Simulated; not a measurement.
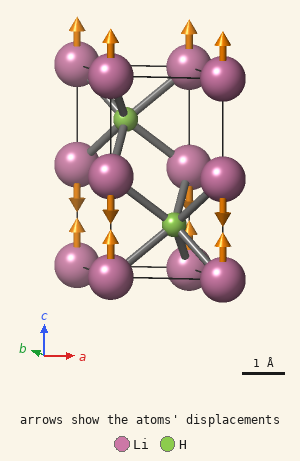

Normal modes of crystalline LiH (a generated structure), space group P6₃/mmc (No. 194), at the zone centre. The optical levels lie at 115 (×2), 595, 600 (×2), 617, 709 (×2), 1071 cm⁻¹. One mode is drawn. The orange arrows are the displacements of the atoms (eigenvector over the root of the mass), of arbitrary overall length and sign. Style: ball-and-stick. Shown: the cell of the calculation, slightly off an axis.

Level of theory: DFT PBE, scalar-relativistic, plane waves, PAW. Set-up: plane-wave cutoff 420 eV; k-point mesh 12 × 12 × 6; occupations fixed; no spin polarisation.

Frequencies are those without the non-analytic (LO–TO) term.

### To which level does it belong?

The level at 595 cm⁻¹. This is the B₂u mode, optical level 2 of 6, counted from below, silent by symmetry (neither infrared- nor Raman-active). The H atoms stay at rest; all motion is along c; atoms of one kind move against one another, with no net shift of their sublattice.

Cost: the PBE phonon run behind this took 83 s (wall time) on one thread of Intel Xeon 6975P-C (Granite Rapids), with a peak memory of 0.66 GiB. Launch command: `dft run input.yaml --threads 1 --pin off --max-ram 2048MiB --backend cpu --events-out ev --progress --plain --runs-dir out`. The host was shared, and the program was a development build.
